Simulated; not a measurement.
## What a change does: geometry relaxation on Lu

System: Lu (1 atom in the cell).
Method of the first run: DFT PBE, scalar-relativistic, plane waves, PAW, no spin polarisation.

The structure was made by a generator, so it may or may not be a known phase. Text and figures count atoms from 1; the logs count them from 0 in places.

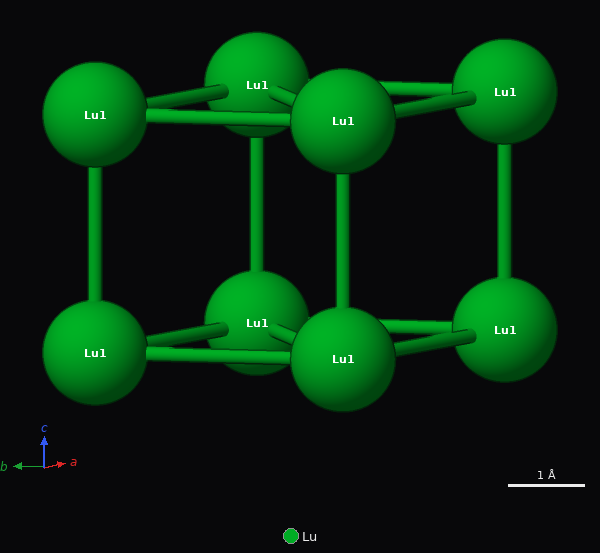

Fig. 1: The input geometry (ball-and-stick view of the cell of the calculation, seen at an oblique angle; atoms are numbered from 1 in the order of the input). An atom can appear more than once, as a periodic image. Near neighbours in the periodic cell (some may lie outside the picture): Lu has 8 Lu at 3.19 to 3.33 Å.

### Input, the first run
```yaml
crystal:
  lattice:
    - [3.3343610011, 0.0, 0.0]
    - [-1.6671805006, 2.8876413323, 0.0]
    - [0.0, 0.0, 3.1940869724]
  atoms:
    - { symbol: Lu, position: [0.0, 0.0, 0.0] }
basis:
  ecutwfc: 420
kpoints:
  mp_grid: { grid: [18, 18, 18] }
hamiltonian:
  xc: pbe
scf:
  occupations: { method: gaussian, width: 0.1 }
output:
  forces: true
  stress: true
  eigenvalues: true
relax:
  adjacent_minimum: "off"
  f_tol: 0.01
  max_steps: 80
  cell: { stress_tol: 0.05 }
```

Command:
```bash
dft run input.yaml --threads 1 --pin off --max-ram 2560MiB --backend cpu --events-out ev --progress --plain --runs-dir out
```

Hardware: 1 thread of AMD EPYC (Zen 3), 176 GiB of memory available, shared host.

### Output, shortened to warnings, some set-up lines, iterations and results (the first run)
```
Basis set: ecut = 420 eV, 599 PW (Γ), exchange–correlation on 48×48×48 points (8 copies of the dense FFT grid, shifted against one another)
Symmetry: 24 space group operations
k-points: 370 of 5832
Initial density: superposition of atomic densities (neutral atoms: chi_scale 0, normalization atom), corrected by the library's trained network
[...]
SCF iter   1: F=—  HF=-14731.938833 eV  |F-HF|=—  |Δ(HF+E_count)|=         —  Δρ=2.51e-3  dr2=9.05e-4  ethr=1.77e-3  ⟨swp⟩=5.3  Hψ=35045  notcnv=0
SCF iter   2: F=—  HF=-14731.935984 eV  |F-HF|=—  |Δ(HF+E_count)|=   2.85e-3  Δρ=1.58e-3  dr2=4.26e-4  ethr=3.62e-6  ⟨swp⟩=3.8  Hψ=20036  notcnv=0
SCF iter   3: F=—  HF=-14731.935037 eV  |F-HF|=—  |Δ(HF+E_count)|=   9.46e-4  Δρ=4.84e-4  dr2=4.56e-5  ethr=1.71e-6  ⟨swp⟩=3.5  Hψ=14652  notcnv=0
SCF iter   4: F=—  HF=-14731.934973 eV  |F-HF|=—  |Δ(HF+E_count)|=   6.41e-5  Δρ=2.15e-4  dr2=5.80e-6  ethr=1.82e-7  ⟨swp⟩=2.0  Hψ=10758  notcnv=0
SCF iter   5: F=—  HF=-14731.934967 eV  |F-HF|=—  |Δ(HF+E_count)|=   6.70e-6  Δρ=7.33e-5  dr2=5.74e-7  ethr=2.32e-8  ⟨swp⟩=3.3  Hψ=13874  notcnv=0
[... 20 lines ...]
SCF iter   4: F=—  HF=-14731.941450 eV  |F-HF|=—  |Δ(HF+E_count)|=   1.50e-8  Δρ=2.16e-6  dr2=2.68e-10  ethr=4.98e-11  ⟨swp⟩=3.2  Hψ=13427  notcnv=0
SCF iter   5: F=—  HF=-14731.941450 eV  |F-HF|=—  |Δ(HF+E_count)|=   1.67e-9  Δρ=5.80e-7  dr2=2.71e-11  ethr=1.07e-12  ⟨swp⟩=2.3  Hψ=11442  notcnv=0
SCF iter   6: F=-14731.941450 eV  HF=-14731.941450 eV  |F-HF|=3.64e-12  |Δ(HF+E_count)|=  1.89e-10  Δρ=6.55e-8  dr2=3.47e-13  ethr=1.00e-12  ⟨swp⟩=9.2  Hψ=43157  notcnv=0
SCF 4 converged in 6 iterations: F = -14731.941450 eV  dr2 = 3.47e-13
relax step   4: F+E_penalty+E_count = -14731.94144969 eV  Δ(F+E_penalty+E_count) = -6.493e-5 eV  max|allowed force component| = 0.000e0 eV/Å  Δτ_max = 0.0000 Å  P = +0.009 …
basis re-selected at this cell: Δ(F+E_penalty+E_count) = -6.493e-5 eV, ΔP = +0.002 GPa vs the last step (what re-selecting the basis moved, of the pressure what is left beyond the Pulay correction that the steps carried, after the strain that the cell walked since its last selection, with what the …
SCF converged after 6 iterations
Free energy (F): -14731.941450 eV
Harris-Foulkes:  -14731.941450 eV  (|F-HF|=3.64e-12)
Internal energy: -14731.929441 eV  (E = F + TS)
E sigma→0 (E₀):  -14731.935445 eV
Entropy (-TS):   -0.012008 eV (-12.008 meV/atom)
Fermi energy:    12.737063 eV
--- Per-component energies (eV) ---
  E_band       = -33.707900
  E_kinetic    = 417.068665
  E_local      = -6956.534567  (includes V_loc(G=0)·N_el)
  E_nonlocal   = 577.245552
  E_hartree    = 2916.896497
  E_xc         = -217.302344
  E_vxc        = -257.112257  (∫ρ·V_xc dr)
  E_paw        = -7374.570833  (= ΣΔE_a)
  E_vpaw       = 351.831675  (= ΣTr[D̂ρ^β])
  E_aug_tail   = 0.000033  (compensation charges beyond the density's cutoff)
  E_ewald      = -4094.732444
  E_smearing   = -0.012008  (= −TS)
  E_closure    = -0.000000  (closes the sum)
  Σ components = -14731.941450   (vs F -14731.941450, Δ=0.00e0)
--- Forces (eV/Å), atoms counted from 1 ---
  atom   1  Lu     0.00000000    -0.00000000     0.00000000
  max |Σ_I F_I| component: 1.23e-32 eV/Å
--- Stress (GPa, compression-positive) ---
        0.004291      -0.000000       0.000000
       -0.000000       0.004291       0.000000
        0.000000       0.000000       0.019473
  P = ⅓ Tr σ = 0.0094 GPa (0.094 kbar)
--- Relaxed structure (3 steps of the walk, 3 accepted, 1 SCFs on fresh bases) ---
  F+E_penalty+E_count = -14731.94144969 eV   max|allowed force component| = 0.000e0 eV/Å   (the final SCF, on the basis selected at the relaxed cell)
  cell:  # Å, volume = 30.9547 Å³
    - [3.3084051748552707, 2.864267140925889e-11, 0.0]
    - [-1.6542025874524409, 2.8651629274222405, 0.0]
    - [0.0, 0.0, 3.2655719584334806]
  atoms:
    - { symbol: Lu, position: [0.0, 0.0, 0.0] }
```

For the second run the input was changed thus:
```diff
-    - { symbol: Lu, position: [0.0, 0.0, 0.0] }
+    - { symbol: Lu, position: [0.0, 0.0, 0.0], spin: 1.0 }
+  ecutrho_ratio: 12
+magnetization:
+  spin_polarized: true
```

How does the second run compare with the first run?

The energy is the same within 0.01 meV per atom. With spin allowed, the absolute moment of the cell comes to 0.00 μB. The SCF takes 36 iterations over all geometry steps against 22. On the same kind of shared host the second run took about 2.7 times as long. The two runs start from different initial densities, which also moves the count.

### Output, shortened to warnings, some set-up lines, iterations and results (the second run)
```
WARN: the starting moments were not kept: the SCF closed with an absolute magnetisation of 3.4e-5 μB, where they sum to 1 μB in size (1 site). That is at most 0.1 of that sum. Measured as dr2_m measures the in/out step, that magnetisation stands 1.0e-10 eV from none, at or under the dr2_threshold of 1.0e-7 eV: it is no larger than a step whose dr2_m would equal this threshold. The system may hold …
Basis set: ecut = 420 eV, 599 PW (Γ), exchange–correlation on 80×80×80 points (8 copies of the dense FFT grid, shifted against one another)
Symmetry: 24 space group operations
k-points: 370 of 5832
Initial density: superposition of atomic densities (chi_scale 0.1, normalization cell)
[...]
SCF iter   1: F=—  HF=-14731.897814 eV  |F-HF|=—  |Δ(HF+E_count)|=         —  Δρ=1.85e-2 (↑1.85e-2 ↓7.70e-3)  dr2=1.63e-1  dr2_m=3.52e-2  M=0.652 μB ∫|m|=0.652 μB  β_m=0.30  …
SCF iter   2: F=—  HF=-14731.960132 eV  |F-HF|=—  |Δ(HF+E_count)|=         —  Δρ=1.55e-2 (↑1.55e-2 ↓8.04e-3)  dr2=1.25e-1  dr2_m=2.73e-2  M=0.493 μB ∫|m|=0.493 μB  β_m=0.30  …
SCF iter   3: F=—  HF=-14731.932492 eV  |F-HF|=—  |Δ(HF+E_count)|=   2.76e-2  Δρ=9.67e-3 (↑9.67e-3 ↓6.24e-3)  dr2=3.79e-2  dr2_m=1.34e-2  M=0.482 μB ∫|m|=0.482 μB  β_m=0.51  …
SCF iter   4: F=—  HF=-14731.930295 eV  |F-HF|=—  |Δ(HF+E_count)|=   2.20e-3  Δρ=2.45e-3 (↑2.45e-3 ↓1.98e-3)  dr2=6.74e-4  dr2_m=1.22e-3  M=0.433 μB ∫|m|=0.433 μB  β_m=0.48  …
SCF iter   5: F=—  HF=-14731.930354 eV  |F-HF|=—  |Δ(HF+E_count)|=   5.90e-5  Δρ=1.81e-3 (↑1.71e-3 ↓1.81e-3)  dr2=7.50e-4  dr2_m=6.28e-4  M=0.415 μB ∫|m|=0.415 μB  β_m=0.65  …
[... 34 lines ...]
SCF iter   4: F=—  HF=-14731.941449 eV  |F-HF|=—  |Δ(HF+E_count)|=   3.33e-9  Δρ=1.54e-6 (↑1.54e-6 ↓1.54e-6)  dr2=1.87e-9  dr2_m=1.29e-12  M=-0.000 μB ∫|m|=0.000 μB  β_m=0.54 …
SCF iter   5: F=—  HF=-14731.941449 eV  |F-HF|=—  |Δ(HF+E_count)|=   1.82e-9  Δρ=1.88e-7 (↑1.88e-7 ↓1.74e-7)  dr2=8.79e-12  dr2_m=1.01e-12  M=-0.000 μB ∫|m|=0.000 μB  …
SCF iter   6: F=-14731.941449 eV  HF=-14731.941449 eV  |F-HF|=7.28e-12  |Δ(HF+E_count)|=   5.99e-8  Δρ=5.57e-8 (↑5.57e-8 ↓5.34e-8)  dr2=3.28e-13  dr2_m=5.10e-13  M=-0.000 μB …
SCF 4 converged in 6 iterations: F = -14731.941449 eV  dr2 = 3.28e-13
relax step   4: F+E_penalty+E_count = -14731.94144894 eV  Δ(F+E_penalty+E_count) = -6.493e-5 eV  max|allowed force component| = 0.000e0 eV/Å  Δτ_max = 0.0000 Å  P = +0.009 …
basis re-selected at this cell: Δ(F+E_penalty+E_count) = -6.493e-5 eV, ΔP = +0.002 GPa vs the last step (what re-selecting the basis moved, of the pressure what is left beyond the Pulay correction that the steps carried, after the strain that the cell walked since its last selection, with what the …
SCF converged after 6 iterations
Magnetization: -0.0001 μB (12.5000 up, 12.5000 down)
Absolute magnetization: 0.0001 μB (∫|ρ↑−ρ↓|, with the PAW one-centre terms)
Spin contamination: 0.0000 ħ² per cell (⟨S²⟩ above its minimum at these occupations)
Per-site moments (μB) at R_I (Å): [(-3.24665757739248e-5, 1.347051792569717)]
Free energy (F): -14731.941449 eV
Harris-Foulkes:  -14731.941449 eV  (|F-HF|=7.28e-12)
Internal energy: -14731.929440 eV  (E = F + TS)
E sigma→0 (E₀):  -14731.935445 eV
Entropy (-TS):   -0.012009 eV (-12.009 meV/atom)
Fermi energy:    12.737048 eV
--- Per-component energies (eV) ---
  E_band       = -33.708239
  E_kinetic    = 417.068659
  E_local      = -6956.537827  (includes V_loc(G=0)·N_el)
  E_nonlocal   = 577.245577
  E_hartree    = 2916.897949
  E_xc         = -217.302340
  E_vxc        = -257.112252  (∫ρ·V_xc dr)
  E_paw        = -7374.570864  (= ΣΔE_a)
  E_vpaw       = 351.831670  (= ΣTr[D̂ρ^β])
  E_aug_tail   = 0.000001  (compensation charges beyond the density's cutoff)
  E_ewald      = -4094.730595
  E_smearing   = -0.012009  (= −TS)
  E_closure    = -0.000000  (closes the sum)
  Σ components = -14731.941449   (vs F -14731.941449, Δ=0.00e0)
--- Forces (eV/Å), atoms counted from 1 ---
  atom   1  Lu     0.00000000     0.00000000     0.00000000
  max |Σ_I F_I| component: 1.64e-32 eV/Å
--- Stress (GPa, compression-positive) ---
        0.004385      -0.000000       0.000000
       -0.000000       0.004385       0.000000
        0.000000       0.000000       0.019251
  P = ⅓ Tr σ = 0.0093 GPa (0.093 kbar)
--- Relaxed structure (3 steps of the walk, 3 accepted, 1 SCFs on fresh bases) ---
  F+E_penalty+E_count = -14731.94144894 eV   max|allowed force component| = 0.000e0 eV/Å   (the final SCF, on the basis selected at the relaxed cell)
  cell:  # Å, volume = 30.9548 Å³
    - [3.308402629354824, 2.864264873679755e-11, 0.0]
    - [-1.6542013147022174, 2.865160722954188, 0.0]
    - [0.0, 0.0, 3.265580103199314]
  atoms:
    - { symbol: Lu, position: [0.0, 0.0, 0.0] }
```

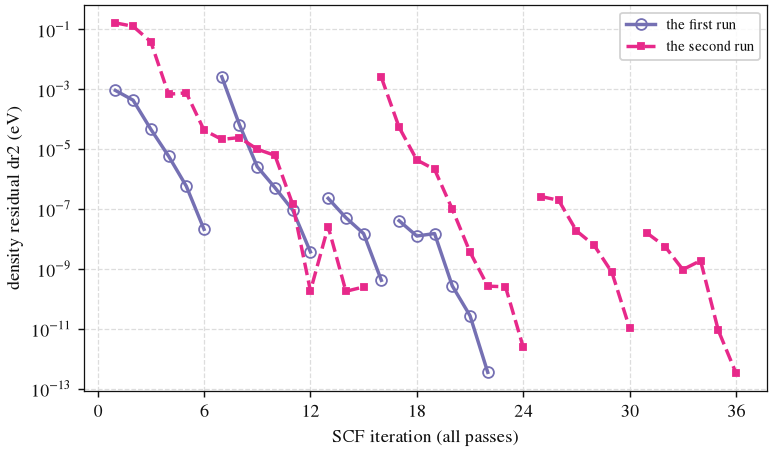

Fig. 2: Convergence of the two runs: density residual dr2 against the SCF iteration. A break in a curve parts two SCF passes. The first run takes 22 iterations in all, and the second run takes 36.

### The two runs side by side

| quantity | the first run | the second run |
| --- | --- | --- |
| outcome | converged | converged |
| free energy per atom (eV) | −14731.9414 | −14731.9414 |
| energy per atom, smearing taken to zero (eV) | −14731.9354 | −14731.9354 |
| gap on the mesh (eV) | 0.00 | 0.00 |
| pressure (GPa) | 0.01 | 0.01 |
| largest force (eV/Å) | 0.000 | 0.000 |
| SCF iterations | 22 | 36 |
| irreducible k-points | 370 | 370 |
| net moment of the cell (μB) | – | 0.00 |
| absolute moment of the cell (μB) | – | 0.00 |
| wall time (shared host) | 55 s | 2.5 min |

For the second run: Warnings: starting moments were lost or changed.
